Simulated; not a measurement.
**Si5C: a changed input and its effect**

System: Si5C (6 atoms in the cell).
Method of run 1: DFT PBE, scalar-relativistic, plane waves, PAW, no spin polarisation.

The structure was made by a generator, so it may or may not be a known phase. Text and figures count atoms from 1; the logs count them from 0 in places.

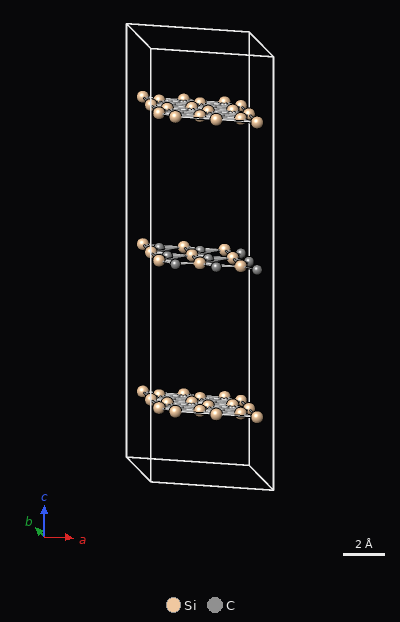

Fig. 1: The structure (ball-and-stick view of the 3 × 3 repeat of the cell, with the vacuum cut short, seen slightly off an axis). An atom can appear more than once, as a periodic image.

Input, run 1:
```yaml
crystal:
  lattice:
    - [2.14347962, 0.0, 0.0]
    - [-1.07173981, 1.85630781, 0.0]
    - [0.0, 0.0, 22.3159621]
  atoms:
    - { symbol: Si, position: [0.33333333, 0.66666667, 0.66666667] }
    - { symbol: Si, position: [0.33333333, 0.66666667, 0.0] }
    - { symbol: Si, position: [0.33333333, 0.66666667, 0.33333333] }
    - { symbol: Si, position: [0.66666667, 0.33333333, 0.66666667] }
    - { symbol: Si, position: [0.66666667, 0.33333333, 0.33333333] }
    - { symbol: C, position: [0.66666667, 0.33333333, 0.0] }
basis:
  ecutwfc: 420
kpoints:
  mp_grid: { grid: [12, 12, 1] }
hamiltonian:
  xc: pbe
scf:
  occupations: { method: gaussian, width: 0.1 }
  lower_state_search: "off"
output:
  forces: true
  stress: true
  eigenvalues: true
```

Launched with:
```bash
dft run input.yaml --threads 1 --pin off --max-ram 2560MiB --backend cpu --events-out ev --progress --plain --runs-dir out
```

Hardware: 1 thread of Intel Xeon @ 2.50GHz (Skylake/Cascade Lake), 189 GiB of memory available, shared host.

Output, shortened to warnings, some set-up lines, iterations and results (run 1):
```
Basis set: ecut = 420 eV, 1791 PW (Γ), exchange–correlation on 30×30×300 points (8 copies of the dense FFT grid, shifted against one another)
Symmetry: 12 space group operations
k-points: 19 of 144 (time reversal used)
Initial density: superposition of atomic densities (neutral atoms: chi_scale 0, normalization atom), corrected by the library's trained network
[...]
SCF iter   1: F=—  HF=-3260.061833 eV  |F-HF|=—  |Δ(HF+E_count)|=         —  Δρ=2.13e-1  dr2=8.13e2  ethr=1.77e-3  ⟨swp⟩=10.3  Hψ=3055  notcnv=0  defer=1
SCF iter   2: F=—  HF=-3314.303702 eV  |F-HF|=—  |Δ(HF+E_count)|=    5.42e1  Δρ=4.24e-1  dr2=3.28e3  ethr=1.77e-3  ⟨swp⟩=20.9  Hψ=5821  notcnv=0  defer=11  recentre
SCF iter   3: F=—  HF=-3368.471161 eV  |F-HF|=—  |Δ(HF+E_count)|=    5.42e1  Δρ=4.29e-1  dr2=7.67e3  ethr=1.77e-3  ⟨swp⟩=18.6  Hψ=5464  notcnv=0  defer=29
SCF iter   4: F=—  HF=-3225.195721 eV  |F-HF|=—  |Δ(HF+E_count)|=    1.43e2  Δρ=6.52e-2  dr2=8.02e0  ethr=1.77e-3  ⟨swp⟩=11.2  Hψ=2724  notcnv=0  defer=24
SCF iter   5: F=—  HF=-3223.306288 eV  |F-HF|=—  |Δ(HF+E_count)|=    1.89e0  Δρ=4.41e-2  dr2=4.18e0  ethr=1.77e-3  ⟨swp⟩=6.5  Hψ=1119  notcnv=0  defer=23
[... 13 lines ...]
SCF iter  19: F=—  HF=-3221.308598 eV  |F-HF|=—  |Δ(HF+E_count)|=   2.15e-5  Δρ=1.72e-5  dr2=6.84e-6  ethr=2.84e-6  ⟨swp⟩=1.1  Hψ=327  notcnv=0  defer=18
SCF iter  20: F=—  HF=-3221.308466 eV  |F-HF|=—  |Δ(HF+E_count)|=   1.33e-4  Δρ=3.57e-5  dr2=1.01e-5  ethr=2.85e-8  ⟨swp⟩=2.6  Hψ=518  notcnv=0  defer=18
SCF iter  21: F=—  HF=-3221.308465 eV  |F-HF|=—  |Δ(HF+E_count)|=   3.12e-7  Δρ=4.60e-6  dr2=1.24e-7  ethr=2.85e-8  ⟨swp⟩=1.0  Hψ=324  notcnv=0  defer=18
SCF iter  22: F=-3221.308465 eV  HF=-3221.308465 eV  |F-HF|=9.98e-9  |Δ(HF+E_count)|=   1.18e-8  Δρ=1.33e-6  dr2=1.10e-8  ethr=4.17e-10  ⟨swp⟩=21.6  Hψ=4213  notcnv=0
SCF 1 converged in 22 iterations: F = -3221.308465 eV  dr2 = 1.10e-8
SCF converged after 22 iterations
Free energy (F): -3221.308465 eV
Harris-Foulkes:  -3221.308465 eV  (|F-HF|=9.98e-9)
Internal energy: -3221.299720 eV  (E = F + TS)
E sigma→0 (E₀):  -3221.304093 eV
Entropy (-TS):   -0.008745 eV (-1.458 meV/atom)
Fermi energy:    7.471465 eV
--- Per-component energies (eV) ---
  E_band       = -24.260380
  E_kinetic    = 543.917829
  E_local      = -3248.482481  (includes V_loc(G=0)·N_el)
  E_nonlocal   = 354.553695
  E_hartree    = 1385.804953
  E_xc         = -409.107636
  E_vxc        = -395.521559  (∫ρ·V_xc dr)
  E_paw        = -2698.335475  (= ΣΔE_a)
  E_vpaw       = -50.337519  (= ΣTr[D̂ρ^β])
  E_aug_tail   = 0.000041  (compensation charges beyond the density's cutoff)
  E_ewald      = 850.349354
  E_smearing   = -0.008745  (= −TS)
  E_closure    = 0.000000  (closes the sum)
  Σ components = -3221.308465   (vs F -3221.308465, Δ=0.00e0)
--- Forces (eV/Å), atoms counted from 1 ---
  atom   1  Si     0.00000000    -0.00000000     0.00044111
  atom   2  Si     0.00000000    -0.00000000     0.00000000
  atom   3  Si    -0.00000000    -0.00000000    -0.00044111
  atom   4  Si     0.00000000     0.00000000     0.00044043
  atom   5  Si     0.00000000     0.00000000    -0.00044043
  atom   6  C      0.00000000     0.00000000     0.00000000
  max |Σ_I F_I| component: 1.85e-16 eV/Å
--- Stress (GPa, compression-positive) ---
      847.650429      -0.000000       0.000000
       -0.000000     847.650429       0.000000
        0.000000       0.000000      -0.036100
  P = ⅓ Tr σ = 565.0883 GPa (5650.883 kbar)
```

The input of run 2 differs as follows (lines with − go, lines with + come):
```diff
-    - { symbol: C, position: [0.66666667, 0.33333333, 0.0] }
+    - { symbol: C, position: [0.66666667, 0.33333333, 0.0], spin: 1.0 }
+  populations: true
+magnetization:
+  spin_polarized: true
```

Predict how the results change.

The energy is the same within 0.01 meV per atom. With spin allowed, the absolute moment of the cell comes to 0.00 μB. The SCF takes 24 iterations against 22. On the same kind of shared host run 2 took about 1.7 times as long.

Output, shortened to warnings, some set-up lines, iterations and results (run 2):
```
WARN: the starting moments were not kept: the SCF closed with an absolute magnetisation of 1.0e-6 μB, where they sum to 1 μB in size (1 site). That is at most 0.1 of that sum. Measured as dr2_m measures the in/out step, that magnetisation stands 2.9e-13 eV from none, at or under the dr2_threshold of 1.0e-7 eV: it is no larger than a step whose dr2_m would equal this threshold. The system may hold …
Basis set: ecut = 420 eV, 1791 PW (Γ), exchange–correlation on 30×30×300 points (8 copies of the dense FFT grid, shifted against one another)
Symmetry: 12 space group operations
k-points: 19 of 144 (time reversal used)
[...]
SCF iter   1: F=—  HF=-3252.359650 eV  |F-HF|=—  |Δ(HF+E_count)|=         —  Δρ=1.32e-1 (↑1.09e-1 ↓1.32e-1)  dr2=6.88e1  dr2_m=3.65e-1  M=0.000 μB ∫|m|=0.063 μB  β_m=0.30  …
SCF iter   2: F=—  HF=-3226.903453 eV  |F-HF|=—  |Δ(HF+E_count)|=    2.55e1  Δρ=6.27e-2 (↑4.57e-2 ↓6.27e-2)  dr2=1.35e1  dr2_m=1.84e-1  M=0.000 μB ∫|m|=0.046 μB  β_m=0.30  …
SCF iter   3: F=—  HF=-3221.545239 eV  |F-HF|=—  |Δ(HF+E_count)|=    5.36e0  Δρ=2.26e-2 (↑2.26e-2 ↓1.77e-2)  dr2=5.76e0  dr2_m=3.25e-2  M=0.164 μB ∫|m|=0.182 μB  β_m=0.30  …
SCF iter   4: F=—  HF=-3221.827271 eV  |F-HF|=—  |Δ(HF+E_count)|=   2.82e-1  Δρ=1.99e-2 (↑1.68e-2 ↓1.99e-2)  dr2=7.17e0  dr2_m=6.44e-2  M=0.006 μB ∫|m|=0.030 μB  β_m=0.30  …
SCF iter   5: F=—  HF=-3221.581492 eV  |F-HF|=—  |Δ(HF+E_count)|=   2.46e-1  Δρ=1.68e-2 (↑9.39e-3 ↓1.68e-2)  dr2=8.94e-1  dr2_m=3.17e-2  M=0.001 μB ∫|m|=0.024 μB  β_m=0.30  …
[... 15 lines ...]
SCF iter  21: F=—  HF=-3221.308465 eV  |F-HF|=—  |Δ(HF+E_count)|=   1.32e-6  Δρ=1.34e-5 (↑1.34e-5 ↓7.04e-6)  dr2=5.65e-6  dr2_m=1.53e-8  M=0.000 μB ∫|m|=0.000 μB  β_m=0.56  …
SCF iter  22: F=—  HF=-3221.308465 eV  |F-HF|=—  |Δ(HF+E_count)|=   6.55e-8  Δρ=2.60e-6 (↑2.60e-6 ↓1.85e-6)  dr2=2.36e-7  dr2_m=1.10e-9  M=0.000 μB ∫|m|=0.000 μB  β_m=0.67  …
SCF iter  23: F=-3221.308465 eV  HF=-3221.308465 eV  |F-HF|=2.73e-9  |Δ(HF+E_count)|=   1.72e-9  Δρ=9.16e-7 (↑9.16e-7 ↓6.44e-7)  dr2=3.24e-9  dr2_m=4.69e-10  M=0.000 μB …
SCF iter  24: F=-3221.308465 eV  HF=-3221.308465 eV  |F-HF|=1.68e-9  |Δ(HF+E_count)|=  5.31e-10  Δρ=2.16e-7 (↑2.11e-7 ↓2.16e-7)  dr2=1.74e-9  dr2_m=6.49e-12  M=0.000 μB …
SCF 1 converged in 24 iterations: F = -3221.308465 eV  dr2 = 1.74e-9
SCF converged after 24 iterations
Magnetization: 0.0000 μB (12.0000 up, 12.0000 down)
Absolute magnetization: 0.0000 μB (∫|ρ↑−ρ↓|, with the PAW one-centre terms)
Spin contamination: 0.0000 ħ² per cell (⟨S²⟩ above its minimum at these occupations)
Per-site moments (μB) at R_I (Å): [(-2.06329375362962e-9, 0.5104846468444545), (3.628414858555495e-8, 0.5104846468444545), (-2.0632937522818213e-9, 0.5104846468444545), (-2.009813374021707e-9, 0.5104846468444545), (-2.009813357908738e-9, 0.5104846468444545), (1.4228775142207685e-10, …
Free energy (F): -3221.308465 eV
Harris-Foulkes:  -3221.308465 eV  (|F-HF|=1.68e-9)
Internal energy: -3221.299720 eV  (E = F + TS)
E sigma→0 (E₀):  -3221.304093 eV
Entropy (-TS):   -0.008745 eV (-1.458 meV/atom)
Fermi energy:    7.471483 eV
--- Per-component energies (eV) ---
  E_band       = -24.260177
  E_kinetic    = 543.917853
  E_local      = -3248.482529  (includes V_loc(G=0)·N_el)
  E_nonlocal   = 354.553547
  E_hartree    = 1385.805101
  E_xc         = -409.107620
  E_vxc        = -395.521544  (∫ρ·V_xc dr)
  E_paw        = -2698.335467  (= ΣΔE_a)
  E_vpaw       = -50.337510  (= ΣTr[D̂ρ^β])
  E_aug_tail   = 0.000041  (compensation charges beyond the density's cutoff)
  E_ewald      = 850.349354
  E_smearing   = -0.008745  (= −TS)
  E_closure    = -0.000000  (closes the sum)
  Σ components = -3221.308465   (vs F -3221.308465, Δ=0.00e0)
--- Forces (eV/Å), atoms counted from 1 ---
  atom   1  Si     0.00000000    -0.00000000     0.00036526
  atom   2  Si    -0.00000000    -0.00000000     0.00000000
  atom   3  Si     0.00000000    -0.00000000    -0.00036526
  atom   4  Si     0.00000000     0.00000000     0.00036525
  atom   5  Si     0.00000000     0.00000000    -0.00036525
  atom   6  C     -0.00000000     0.00000000     0.00000000
  max |Σ_I F_I| component: 2.96e-16 eV/Å
--- Stress (GPa, compression-positive) ---
      847.650352       0.000000       0.000000
        0.000000     847.650352       0.000000
        0.000000       0.000000      -0.036117
  P = ⅓ Tr σ = 565.0882 GPa (5650.882 kbar)
--- Löwdin populations: 6 sites ---
  site symbol       q [e]    m [muB]
     0     Si      3.4332     0.0000
     1     Si      1.9731     0.0000
     2     Si      3.4332     0.0000
     3     Si      3.4332     0.0000
     4     Si      3.4332     0.0000
     5      C      5.8710    -0.0000
  spilling = 0.100967 (of n_electrons = 24.000000)
```

The two runs side by side:

```csv
quantity,run 1,run 2
outcome,converged,converged
free energy per atom (eV),−536.8847,−536.8847
"energy per atom, smearing taken to zero (eV)",−536.8840,−536.8840
gap on the mesh (eV),0.00,0.00
pressure (GPa),565.09,565.09
largest force (eV/Å),0.000,0.000
SCF iterations,22,24
irreducible k-points,19,19
plane waves at Γ,1791,1791
net moment of the cell (μB),–,0.00
absolute moment of the cell (μB),–,0.00
wall time (shared host),22 s,38 s
```

For run 2: Warnings: starting moments were lost or changed.
